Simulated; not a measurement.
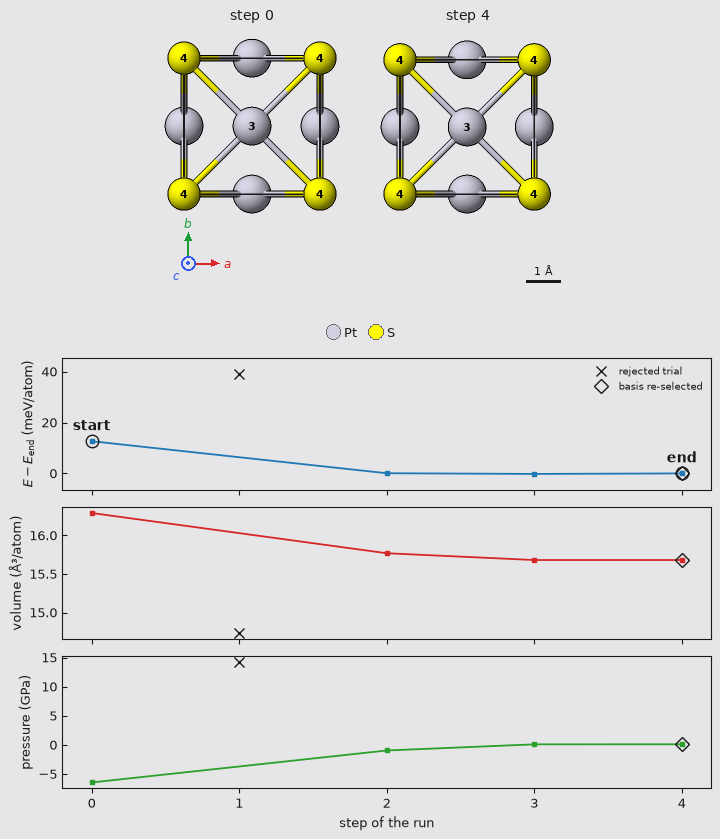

First and last geometry of a relaxation of crystalline Pt$_{3}$S (built on the Cu3Au (L1_2)_221 type) (coarse preliminary run), with the history of the run. The picture is a ball-and-stick view of the cell of the calculation, seen along the c axis.

Case: Cu3Au (L1_2) type (Pm-3m, No. 221).

The calculation used DFT PBE, scalar-relativistic, plane waves, PAW.

Input file:
```yaml
crystal:
  lattice:
    - [4.0240645893, 0.0, 0.0]
    - [0.0, 4.0240645893, 0.0]
    - [0.0, 0.0, 4.0240645893]
  atoms:
    - { symbol: Pt, position: [0.0, 0.5, 0.5] }
    - { symbol: Pt, position: [0.5, 0.0, 0.5] }
    - { symbol: Pt, position: [0.5, 0.5, 0.0] }
    - { symbol: S, position: [0.0, 0.0, 0.0] }
basis:
  ecutwfc: 420
kpoints:
  mp_grid: { grid: [4, 4, 4] }
hamiltonian:
  xc: pbe
scf:
  occupations: { method: gaussian, width: 0.1 }
  lower_state_search: "off"
output:
  forces: true
  stress: true
  eigenvalues: true
relax:
  adjacent_minimum: "off"
  f_tol: 0.04
  max_steps: 70
  cell: { stress_tol: 0.4 }
```

Run as
```bash
dft run input.yaml --threads 1 --pin off --max-ram 2560MiB --backend cpu --events-out ev --progress --plain --runs-dir out
```

Question: What do the curves and the structures tell?

Answer: It converged. Over 2 accepted moves (4 points after the start) the energy falls by 12.7 meV per atom. All forces vanish by symmetry, so only the cell relaxes. Pressure: −6.45 GPa at the start and 0.10 GPa at the end. The line search rejected the trial step at point 1 of the run, counted from 0. The SCF was repeated once at an unchanged geometry on a basis and grid sized afresh for the cell, which shifted the energy by 0.2 meV per atom at most. The atoms keep their places relative to the cell (all moves are under 0.005 Å). The drawn cell changes as follows: a = b = c 4.024 → 3.973 Å (−1.3 %); the volume changes by −3.7 %. Among the contacts that change: Pt1–S4 2.845 → 2.809 Å. The space group stays Pm-3m (No. 221).

```json
{"step": "0", "E − E(0), meV/atom": "0.00", "pressure, GPa": "-6.45", "volume, Å³/atom": "16.291", "note": ""}
{"step": "1", "E − E(0), meV/atom": "26.49", "pressure, GPa": "14.19", "volume, Å³/atom": "14.732", "note": "rejected"}
{"step": "2", "E − E(0), meV/atom": "-12.58", "pressure, GPa": "-0.96", "volume, Å³/atom": "15.769", "note": ""}
{"step": "3", "E − E(0), meV/atom": "-12.85", "pressure, GPa": "0.09", "volume, Å³/atom": "15.681", "note": ""}
{"step": "4", "E − E(0), meV/atom": "-12.65", "pressure, GPa": "0.10", "volume, Å³/atom": "15.681", "note": "same geometry, new basis"}
```

Limits of the set-up: the k-point mesh may be coarse for a cell with partly filled bands.

Run time: the PBE cell relaxation behind this (4 atoms in its input) took 3.9 s (wall time) on one thread of Intel Xeon 6975P-C (Granite Rapids), with a peak memory of 0.34 GiB. The host was shared, so the time is rough. The program was a development build.
